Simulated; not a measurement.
# Te2Pt: how the settings move a single-point run

Question: which choices in the input matter for Te2Pt?

Computed with an electronic-structure code (reference: DFT, HSE06, plane waves, PAW, unless a step's input says otherwise).

2 further runs of the same task are left out: 2 for a known fault of the program.

### Step 1. Starting point

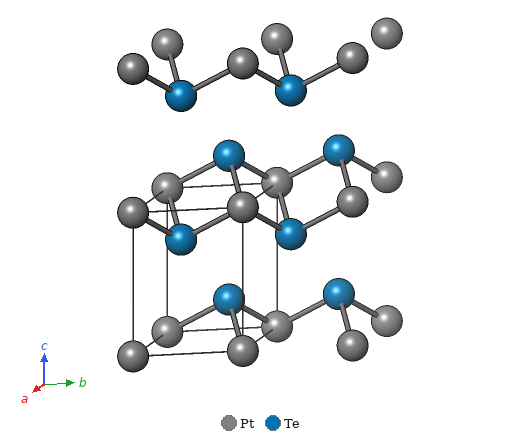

The starting structure, seen slightly off an axis (platinum grey, tellurium blue). 1×2×2 cells are drawn. Atoms on the faces are drawn again on the opposite ones.

Coordinates:

```cif
data_structure
_symmetry_space_group_name_H-M 'P-3m1'
_symmetry_Int_Tables_number 164
_cell_length_a 4.0382
_cell_length_b 4.0382
_cell_length_c 5.3110
_cell_angle_alpha 90.000
_cell_angle_beta 90.000
_cell_angle_gamma 120.000
_cell_volume 75.00
loop_
_atom_site_label
_atom_site_type_symbol
_atom_site_symmetry_multiplicity
_atom_site_Wyckoff_symbol
_atom_site_fract_x
_atom_site_fract_y
_atom_site_fract_z
_atom_site_occupancy
Pt1 Pt 1 a 0.00000 0.00000 0.00000 1
Te1 Te 2 d 0.33333 0.66667 0.25685 1
```

### Step 2. Reference

Input file input.yaml:

```yaml
crystal:
  lattice:
    - [4.0381770492, 0.0, 0.0]
    - [-2.0190885246, 3.4971639096, 0.0]
    - [0.0, 0.0, 5.3109615727]
  atoms:
    - { symbol: Pt, position: [0.0, 0.0, 0.0] }
    - { symbol: Te, position: [0.3333333333, 0.6666666667, 0.2568463256] }
    - { symbol: Te, position: [0.6666666667, 0.3333333333, 0.7431536744] }
kpoints:
  mp_grid: { grid: [6, 6, 2] }
hamiltonian:
  xc: hse06
scf:
  occupations: { method: fermi_dirac, width: 0.02 }
  n_extra_bands: 4
output:
  forces: true
  stress: true
  eigenvalues: true
```

Run with:

```bash
dft run input.yaml --threads 4 --pin off --max-ram 3686MiB --backend cpu --events-out ev --progress --plain --runs-dir out
```

The log of the run (excerpt; [...] marks lines left out):

```text
Warning: output.stress: scf.convergence.dr2_threshold = 1e-7 eV (the SCF's general default) is looser than the 3e-10 eV advised for a printed stress (1e-10 eV for each atom of the cell: 3). What an SCF threshold leaves in a stress goes as its square root, and in the free energy as the [...]
Warning: output.stress: scf.exx.energy_threshold = 1e-6 eV is looser than the 3e-8 eV advised for a stress under a hybrid functional (1e-8 eV for each atom of the cell: 3). Every SCF of the exchange loop can meet its threshold on dr2 while the loop round them stops early: no threshold on [...]
Warning: RAYON_NUM_THREADS=4 ignored (pool sized by the plan → 4); use --threads N
scf.n_extra_bands = 4 over 25 filled bands (N_el = 50.0): the run solves 29 bands
[...]
Pseudopotentials: kind: paw
Pseudopotential: Pt, paw, valence charge 18, recommended cutoff 420 eV (normal), Pt.paw
Pseudopotential: Te, paw, valence charge 16, recommended cutoff 420 eV (normal), Te.paw
Functional definition: HSE06
[...]
Crystal: 3 atoms, lattice volume = 75.002 Å³
Basis set: ecut = 420 eV, 1433 PW (Γ), exchange–correlation on 54×54×72 points (8 copies of the dense FFT grid, shifted against one another)
Bands: 29, of which v1, the nominal top of the filled ones, is band 25 counted from 1 (24 counted from 0)
Symmetry: 12 space group operations
Space group: P-3m1 (ITA 164), of the structure as read, at distance tolerance 4.2e-5 Å
k-points: 14 of 72
[...]
SCF iter   1: F=—  HF=-26484.059361 eV  |F-HF|=—  |Δ(HF+E_count)|=         —  Δρ=5.47e-3  dr2=2.86e-2  ethr=1.77e-3  ⟨swp⟩=7.9  Hψ=1635  notcnv=0
[...]
Frozen-core exchange: fock
[...]
SCF 2 stopped early in 6 iterations: F = -26495.260749 eV  dr2 = 6.10e-6
[...]
hybrid outer 1: dexx = +1.905e-2 eV, tail = 1.65e-4 eV
[...]
Frozen-core exchange: fock
[...]
SCF iter   5: F=-26495.260918 eV  HF=-26495.260918 eV  |F-HF|=6.33e-10  |Δ(HF+E_count)|=   1.61e-9  Δρ=1.66e-6  dr2=1.04e-9  ethr=2.92e-11  ⟨swp⟩=4.1  Hψ=1049  notcnv=0  defer=3
[...]
hybrid outer 2: dexx = +1.396e-6 eV, tail = 3.84e-8 eV, Δε = 1.98e-3 eV (about 5.19e-5 eV left of the loop's levels), ΔF = 1.43e-4 eV/Å (tail 3.30e-4)
hybrid SCF converged: 2 outer / 11 inner (+10 warm-up), last move |dexx| = 1.40e-6 eV, tail = 3.84e-8 eV
Stability not checked: this state was not tested for a lower state beside it, because the functional holds exact exchange (a hybrid, or Hartree-Fock), whose exchange loop this test does not read (fock_operator; see scf.lower_state_search)
Free energy (F): -26495.260918 eV
Frozen-core exchange: fock
[...]
E sigma→0 (E₀):  -26495.260289 eV
Entropy (-TS):   -0.001259 eV (-0.420 meV/atom)
Fermi energy:    13.128674 eV
[...]
--- Forces (eV/Å), atoms counted from 1 ---
  atom   1  Pt    -0.00000000     0.00000000     0.00000000
  atom   2  Te    -0.00000000    -0.00000000    -0.31179876
  atom   3  Te     0.00000000     0.00000000     0.31179876
[...]
--- Stress (GPa, compression-positive) ---
       -0.339982      -0.000000      -0.000000
        0.000000      -0.339982      -0.000000
       -0.000000      -0.000000      -0.340269
  P = ⅓ Tr σ = -0.3401 GPa (-3.401 kbar)
--- Band table (eV; the first three rows and the last of 14) ---
[...]
```

Run time: 27 s. Hardware: 4 threads of Arm Neoverse N1, shared host; peak memory 1.3 GiB.

### Step 3. Changed: xc pbe0

input.yaml, as its differences from that of step 2:

```diff
@@ -12,3 +12,3 @@
 hamiltonian:
-  xc: hse06
+  xc: pbe0
 scf:
```

Run with:

```bash
dft run input.yaml --threads 4 --pin off --max-ram 3686MiB --backend cpu --events-out ev --progress --plain --runs-dir out
```

The log of the run (excerpt; [...] marks lines left out):

```text
Warning: output.stress: scf.convergence.dr2_threshold = 1e-7 eV (the SCF's general default) is looser than the 3e-10 eV advised for a printed stress (1e-10 eV for each atom of the cell: 3). What an SCF threshold leaves in a stress goes as its square root, and in the free energy as the [...]
Warning: output.stress: scf.exx.energy_threshold = 1e-6 eV is looser than the 3e-8 eV advised for a stress under a hybrid functional (1e-8 eV for each atom of the cell: 3). Every SCF of the exchange loop can meet its threshold on dr2 while the loop round them stops early: no threshold on [...]
Warning: RAYON_NUM_THREADS=4 ignored (pool sized by the plan → 4); use --threads N
scf.n_extra_bands = 4 over 25 filled bands (N_el = 50.0): the run solves 29 bands
[...]
[... 3 set-up lines as earlier in the session ...]
Functional definition: PBE0
[...]
Crystal: 3 atoms, lattice volume = 75.002 Å³
Basis set: ecut = 420 eV, 1433 PW (Γ), exchange–correlation on 54×54×72 points (8 copies of the dense FFT grid, shifted against one another)
[...]
Frozen-core exchange: fock
[...]
SCF iter   2: F=-26490.732497 eV  HF=-26490.732497 eV  |F-HF|=2.95e-10  |Δ(HF+E_count)|=   1.14e-9  Δρ=7.96e-7  dr2=4.00e-10  ethr=1.92e-12 (applied; sched 1.27e-12)  ⟨swp⟩=4.1  Hψ=1249  notcnv=0  defer=1
[...]
hybrid outer 4: dexx = +9.752e-10 eV, tail = 8.48e-10 eV, Δε = 5.98e-5 eV (about 1.08e-5 eV left of the loop's levels), ΔF = 5.69e-6 eV/Å (tail 1.23e-4)
hybrid SCF converged: 4 outer / 27 inner (+10 warm-up), last move |dexx| = 9.75e-10 eV, tail = 8.48e-10 eV
Stability not checked: this state was not tested for a lower state beside it, because the functional holds exact exchange (a hybrid, or Hartree-Fock), whose exchange loop this test does not read (fock_operator; see scf.lower_state_search)
Free energy (F): -26490.732497 eV
Frozen-core exchange: fock
[...]
E sigma→0 (E₀):  -26490.731872 eV
Entropy (-TS):   -0.001250 eV (-0.417 meV/atom)
Fermi energy:    13.332328 eV
[...]
--- Forces (eV/Å), atoms counted from 1 ---
  atom   1  Pt     0.00000000    -0.00000000     0.00000000
  atom   2  Te     0.00000000    -0.00000000    -0.35196589
  atom   3  Te    -0.00000000     0.00000000     0.35196589
[...]
--- Stress (GPa, compression-positive) ---
       -0.405208      -0.000000      -0.000000
       -0.000000      -0.405208      -0.000000
       -0.000000      -0.000000      -0.191859
  P = ⅓ Tr σ = -0.3341 GPa (-3.341 kbar)
--- Band table (eV; the first three rows and the last of 14) ---
[...]
```

Run time: 35 s. Hardware: 4 threads of Arm Neoverse N1, shared host; peak memory 1.3 GiB.

Total energies don't compare across a change of functional; the largest force goes from 0.31 to 0.35 eV/Å.

### Step 4. Changed: ecutfock_ratio 2

input.yaml, as its differences from that of step 2:

```diff
@@ -16,2 +16,3 @@
   n_extra_bands: 4
+  exx: { ecutfock_ratio: 2 }
 output:
```

Run with:

```bash
dft run input.yaml --threads 4 --pin off --max-ram 3686MiB --backend cpu --events-out ev --progress --plain --runs-dir out
```

The log of the run (excerpt; [...] marks lines left out):

```text
Warning: output.stress: scf.convergence.dr2_threshold = 1e-7 eV (the SCF's general default) is looser than the 3e-10 eV advised for a printed stress (1e-10 eV for each atom of the cell: 3). What an SCF threshold leaves in a stress goes as its square root, and in the free energy as the [...]
Warning: output.stress: scf.exx.energy_threshold = 1e-6 eV is looser than the 3e-8 eV advised for a stress under a hybrid functional (1e-8 eV for each atom of the cell: 3). Every SCF of the exchange loop can meet its threshold on dr2 while the loop round them stops early: no threshold on [...]
settings of this run that can trade accuracy for cost: scf.exx.ecutfock_ratio: 1 (norm-conserving) | under the files' recommended ratio and basis.ecutrho_ratio (paw). Do not mix this run's numbers with those of runs without the same settings; the input reference describes each key
Warning: RAYON_NUM_THREADS=4 ignored (pool sized by the plan → 4); use --threads N
scf.n_extra_bands = 4 over 25 filled bands (N_el = 50.0): the run solves 29 bands
[...]
[... 2 set-up lines as earlier in the session ...]
[...]
hybrid SCF converged: 2 outer / 11 inner (+10 warm-up), last move |dexx| = 1.39e-6 eV, tail = 3.84e-8 eV
Stability not checked: this state was not tested for a lower state beside it, because the functional holds exact exchange (a hybrid, or Hartree-Fock), whose exchange loop this test does not read (fock_operator; see scf.lower_state_search)
Free energy (F): -26495.260266 eV
Frozen-core exchange: fock
[...]
E sigma→0 (E₀):  -26495.259637 eV
Entropy (-TS):   -0.001259 eV (-0.420 meV/atom)
Fermi energy:    13.128679 eV
[...]
--- Forces (eV/Å), atoms counted from 1 ---
  atom   1  Pt    -0.00000000     0.00000000     0.00000000
  atom   2  Te    -0.00000000    -0.00000000    -0.31180244
  atom   3  Te     0.00000000     0.00000000     0.31180244
[...]
--- Stress (GPa, compression-positive) ---
       -0.340065      -0.000000      -0.000000
       -0.000000      -0.340065      -0.000000
        0.000000      -0.000000      -0.340316
  P = ⅓ Tr σ = -0.3401 GPa (-3.401 kbar)
--- Band table (eV; the first three rows and the last of 14) ---
[...]
settings of this run that can trade accuracy for cost: scf.exx.ecutfock_ratio: 1 (norm-conserving) | under the files' recommended ratio and basis.ecutrho_ratio (paw). Do not mix this run's numbers with those of runs without the same settings; the input reference describes each key
```

Wall time 26 s (4 threads of Arm Neoverse N1, shared host); peak memory 1.2 GiB.

The run with the changed ecutfock ratio converges; its total energy is not set against the reference here.

### Step 5. Changed: exchange pbe, correlation pbe, coeff 0.4, omega 0.5

input.yaml, as its differences from that of step 2:

```diff
@@ -12,3 +12,3 @@
 hamiltonian:
-  xc: hse06
+  xc: { exchange: pbe, correlation: pbe, exx: { coeff: 0.4, omega: 0.5 } }
 scf:
```

Run with:

```bash
dft run input.yaml --threads 4 --pin off --max-ram 3686MiB --backend cpu --events-out ev --progress --plain --runs-dir out
```

The log of the run (excerpt; [...] marks lines left out):

```text
Warning: output.stress: scf.convergence.dr2_threshold = 1e-7 eV (the SCF's general default) is looser than the 3e-10 eV advised for a printed stress (1e-10 eV for each atom of the cell: 3). What an SCF threshold leaves in a stress goes as its square root, and in the free energy as the [...]
Warning: output.stress: scf.exx.energy_threshold = 1e-6 eV is looser than the 3e-8 eV advised for a stress under a hybrid functional (1e-8 eV for each atom of the cell: 3). Every SCF of the exchange loop can meet its threshold on dr2 while the loop round them stops early: no threshold on [...]
Warning: RAYON_NUM_THREADS=4 ignored (pool sized by the plan → 4); use --threads N
scf.n_extra_bands = 4 over 25 filled bands (N_el = 50.0): the run solves 29 bands
[...]
[... 3 set-up lines as earlier in the session ...]
Functional definition: unnamed
[...]
Crystal: 3 atoms, lattice volume = 75.002 Å³
Basis set: ecut = 420 eV, 1433 PW (Γ), exchange–correlation on 54×54×72 points (8 copies of the dense FFT grid, shifted against one another)
[...]
Frozen-core exchange: fock
[...]
SCF iter   4: F=-26501.691887 eV  HF=-26501.691887 eV  |F-HF|=5.24e-10  |Δ(HF+E_count)|=  6.48e-10  Δρ=7.60e-7  dr2=7.40e-10  ethr=3.59e-12  ⟨swp⟩=3.1  Hψ=906  notcnv=0  defer=1
[...]
hybrid outer 3: dexx = +2.123e-8 eV, tail = 2.00e-9 eV, Δε = 5.14e-4 eV (about 5.37e-5 eV left of the loop's levels), ΔF = 8.66e-6 eV/Å (tail 2.13e-4)
hybrid SCF converged: 3 outer / 20 inner (+10 warm-up), last move |dexx| = 2.12e-8 eV, tail = 2.00e-9 eV
Stability not checked: this state was not tested for a lower state beside it, because the functional holds exact exchange (a hybrid, or Hartree-Fock), whose exchange loop this test does not read (fock_operator; see scf.lower_state_search)
Free energy (F): -26501.691887 eV
Frozen-core exchange: fock
[...]
E sigma→0 (E₀):  -26501.690470 eV
Entropy (-TS):   -0.002833 eV (-0.944 meV/atom)
Fermi energy:    13.054810 eV
[...]
--- Forces (eV/Å), atoms counted from 1 ---
  atom   1  Pt     0.00000000    -0.00000000     0.00000000
  atom   2  Te     0.00000000    -0.00000000    -0.28436906
  atom   3  Te     0.00000000     0.00000000     0.28436906
[...]
--- Stress (GPa, compression-positive) ---
       -0.438442      -0.000000      -0.000000
       -0.000000      -0.438442      -0.000000
       -0.000000      -0.000000      -0.421051
  P = ⅓ Tr σ = -0.4326 GPa (-4.326 kbar)
--- Band table (eV; the first three rows and the last of 14) ---
[...]
```

Wall time 34 s (4 threads of Arm Neoverse N1, shared host); peak memory 1.3 GiB.

After a change of functional the difference of the totals has no physical meaning; the largest force goes from 0.31 to 0.28 eV/Å.

### Step 6. Changing settings: symmetry.detect false

input.yaml, as its differences from that of step 2:

```diff
@@ -9,2 +9,3 @@
     - { symbol: Te, position: [0.6666666667, 0.3333333333, 0.7431536744] }
+  symmetry: { detect: false }
 kpoints:
```

Run with:

```bash
dft run input.yaml --threads 4 --pin off --max-ram 3686MiB --backend cpu --events-out ev --progress --plain --runs-dir out
```

The log of the run (excerpt; [...] marks lines left out):

```text
Warning: a hybrid functional in a run whose symmetry group does not fold −k onto k at every point of the mesh: there the points k and −k of kpoints.mp_grid are solved apart, and the exchange loop can end, converged, in a state whose levels at the two differ, below the state that time [...]
Warning: output.stress: scf.convergence.dr2_threshold = 1e-7 eV (the SCF's general default) is looser than the 3e-10 eV advised for a printed stress (1e-10 eV for each atom of the cell: 3). What an SCF threshold leaves in a stress goes as its square root, and in the free energy as the [...]
Warning: output.stress: scf.exx.energy_threshold = 1e-6 eV is looser than the 3e-8 eV advised for a stress under a hybrid functional (1e-8 eV for each atom of the cell: 3). Every SCF of the exchange loop can meet its threshold on dr2 while the loop round them stops early: no threshold on [...]
Warning: RAYON_NUM_THREADS=4 ignored (pool sized by the plan → 4); use --threads N
scf.n_extra_bands = 4 over 25 filled bands (N_el = 50.0): the run solves 29 bands
[...]
[... 4 set-up lines as earlier in the session ...]
[...]
Frozen-core exchange: fock
[...]
SCF 2 stopped early in 6 iterations: F = -26495.260749 eV  dr2 = 5.81e-6
[...]
hybrid outer 1: dexx = +1.905e-2 eV, tail = 1.64e-4 eV
[...]
Frozen-core exchange: fock
[...]
SCF iter   5: F=-26495.260918 eV  HF=-26495.260918 eV  |F-HF|=7.06e-10  |Δ(HF+E_count)|=   1.49e-9  Δρ=1.68e-6  dr2=1.11e-9  ethr=2.88e-11  ⟨swp⟩=4.1  Hψ=5558  notcnv=0  defer=12
[...]
hybrid outer 2: dexx = +1.402e-6 eV, tail = 3.86e-8 eV, Δε = 2.00e-3 eV (about 5.25e-5 eV left of the loop's levels), ΔF = 2.67e-4 eV/Å (tail 3.38e-4)
hybrid SCF converged: 2 outer / 11 inner (+10 warm-up), last move |dexx| = 1.40e-6 eV, tail = 3.86e-8 eV
Stability not checked: this state was not tested for a lower state beside it, because the functional holds exact exchange (a hybrid, or Hartree-Fock), whose exchange loop this test does not read (fock_operator; see scf.lower_state_search)
Free energy (F): -26495.260918 eV
Frozen-core exchange: fock
[...]
E sigma→0 (E₀):  -26495.260289 eV
Entropy (-TS):   -0.001259 eV (-0.420 meV/atom)
Fermi energy:    13.128674 eV
[...]
--- Forces (eV/Å), atoms counted from 1 ---
  atom   1  Pt     0.00000098    -0.00000780     0.00002252
  atom   2  Te     0.00000080     0.00000207    -0.31180742
  atom   3  Te    -0.00000038    -0.00000284     0.31180901
[...]
--- Stress (GPa, compression-positive) ---
       -0.340001      -0.000008       0.000006
       -0.000008      -0.339960       0.000016
        0.000006       0.000017      -0.340321
  P = ⅓ Tr σ = -0.3401 GPa (-3.401 kbar)
--- Band table (eV; the first three rows and the last of 72) ---
[...]
```

Wall time 2.3 min (4 threads of Arm Neoverse N1, shared host); peak memory 2.6 GiB.

Energy and cycle count are those of the reference, so the change (use of symmetry) left the result and the number of cycles as they were. Cost: 2.3 min against 27 s.

### Step 7. All runs together

```tsv
run	ending	energy change	pressure (GPa)	gap (eV)	force (eV/Å)	cycles	time
reference	converged	0	-0.3	0.00	0.31	21	27 s
1: xc pbe0	converged	not comparable	-0.3	0.00	0.35	37	35 s
2: ecutfock_ratio 2	converged	-	-0.3	0.00	0.31	21	26 s
3: exchange pbe, correlation pbe, coeff 0.4, omega 0.5	converged	not comparable	-0.4	0.00	0.28	30	34 s
4: symmetry.detect false	converged	0.0 meV/atom	-0.3	0.00	0.31	21	2.3 min
```

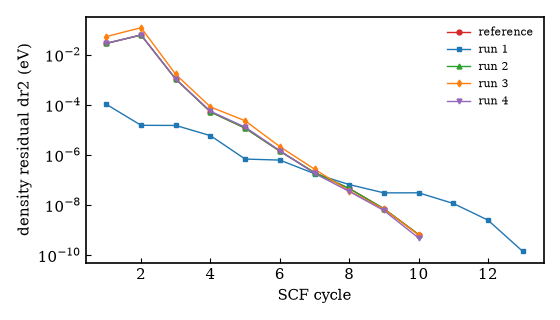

Residual by cycle in the longest SCF loop of each run; runs are numbered as in the table.

**Reading.** «symmetry.detect false» leaves the energy as it was. Of the variants the dearest is «symmetry.detect false» (2.3 min), the cheapest «ecutfock_ratio 2» (26 s), on a shared host.
